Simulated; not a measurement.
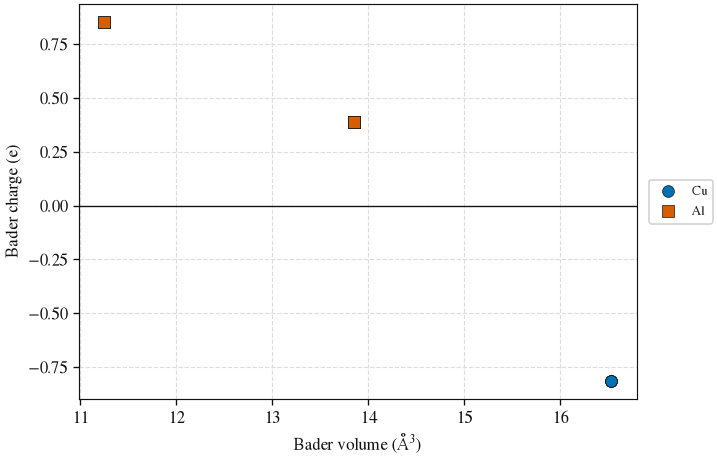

Bader charges of the atoms (positive: electrons lost), against the volumes of their basins. System: Al3Cu2, space group P6_3/mmc, 10 atoms in the cell. Method: DFT PBE, scalar-relativistic, plane waves, PAW, no spin polarisation, 18×18×2 k mesh, 420 eV cutoff.

The Bader charges are Al from +0.39 to +0.85 e and Cu −0.81 e. Electrons move from Al to Cu, 3.3 e a cell. The charges of the Al atoms differ by up to 0.46 e, so they sit on unlike sites. Cu has the largest basins, 16.5 Å³ on average, and Al the smallest, 13.0 Å³.

The structure is an invented one, so it need not be a known or stable phase.

Timing: the PBE single point behind this needed 4.5 min (wall time) on one thread of Intel Xeon Platinum 8259CL (Skylake/Cascade Lake). Shared host; development build.
